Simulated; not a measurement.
W (P6_3/mmc, No. 194): the geometry given to an electronic-structure calculation, possibly off equilibrium; the starting structure was generated, so it need not be a known form of this composition.

```yaml
crystal:
  lattice:
    - [2.80354, 0.00000, 0.00000]
    - [-1.40177, 2.42794, 0.00000]
    - [0.00000, 0.00000, 5.03110]
  atoms:
    - { symbol: W, position: [0.33333, 0.66667, 0.25000] }
    - { symbol: W, position: [0.66667, 0.33333, 0.75000] }
```

What will a Z-contrast image along [001] show? Simulation: incoherent imaging, intensity Z^1.7 per atom, probe width 1.14 Å, thin sample. Shot noise and the speckle of an amorphous layer were added.

The columns repeat on a hexagonal net with a repeat of 2.80 Å (plane group p6mm). All columns are alike (W). The shortest distance between visible columns is 1.62 Å in projection. Along the beam the structure repeats every 5.03 Å (by the cell; the image doesn't show it).

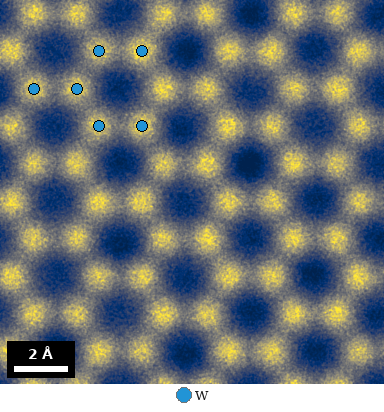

The simulated image, with the columns of the model marked in one corner.

The calculation behind this (2 atoms in its input) took 3.4 s on 2 threads (processor not recorded). The program was a development build.
